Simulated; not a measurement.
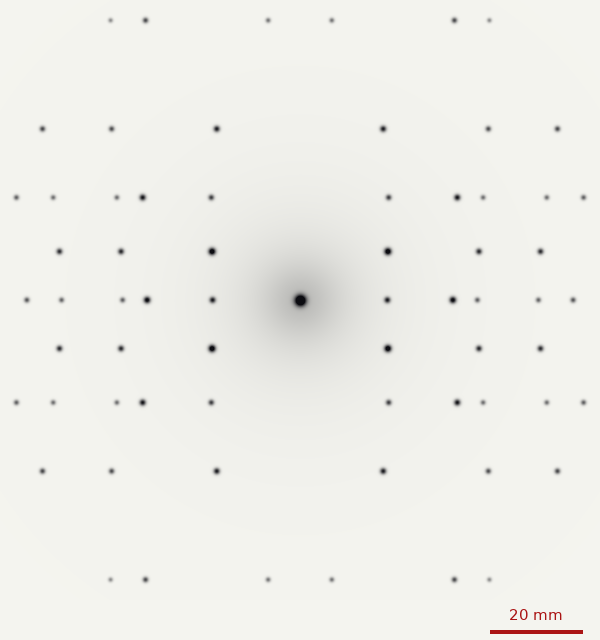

Simulated X-ray rotation photograph: Mo Kα radiation (λ = 0.7107 Å), cylindrical film of radius 57.3 mm unrolled, rotation axis vertical and normal to the beam, kinematic intensities without Lorentz or polarisation factors, the film spanning ±63° about the beam; spots down to d = 0.67 Å.

> Measure the layer lines and find the identity period along the axis.

The first layer line lies 10.7 mm from the equator, so tan ν = 0.186, sin ν = 0.183 and the period is λ/sin ν = 3.89 Å. Further lines follow at 22.5, 37.6, 61.4 mm.

The crystal is Fe, space group P6_3/mmc (No. 194), a = 2.462 Å, c = 3.888 Å (hexagonal axes). Structure: the geometry relaxed with DFT, PBE, plane waves (420 eV) with PAW, scalar-relativistic; the starting structure was generated, so it need not be a known form of this composition.

> About which axis was it rotated?

About [001], whose length in the conventional cell is 3.888 Å.

Time and hardware: the PBE relaxation behind this (2 atoms in its input) took 5.5 min of wall time on one thread of Intel Xeon Platinum 8259CL (Skylake/Cascade Lake). The host was shared, so the time is rough. The program was a development build.
